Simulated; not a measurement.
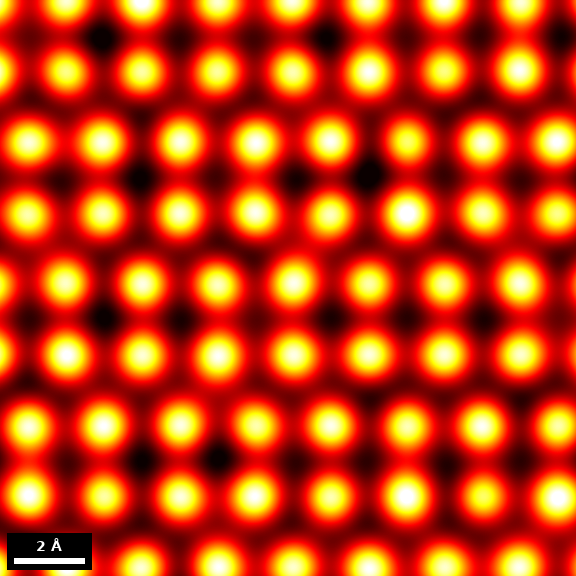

HAADF-like image of Cr (Fddd, No. 70) along [110]. Simulated incoherent Z contrast: every atom adds Z^1.7 spread by a probe of 1.30 Å full width; channelling and multiple scattering are left out. The probe carries 15 % of its weight in a tail 2.5 times as wide. The speckle of an amorphous layer was added. Structure used: the input geometry of an electronic-structure calculation (not necessarily at equilibrium); the starting structure was generated, so it need not be a known form of this composition.

> What can be read from this image?

The columns repeat on a centred rectangular net of 2.15 × 8.05 Å (plane group c2mm). All columns are alike (Cr). The shortest distance between visible columns is 2.01 Å in projection. Along the beam the structure repeats every 2.72 Å (by the cell; the image doesn't show it).

Time and hardware: the calculation behind this (2 atoms in its input) took 73 s (wall time) on one thread of Intel Xeon Platinum 8259CL (Skylake/Cascade Lake). The host was shared, so the time is rough. The program was a development build.
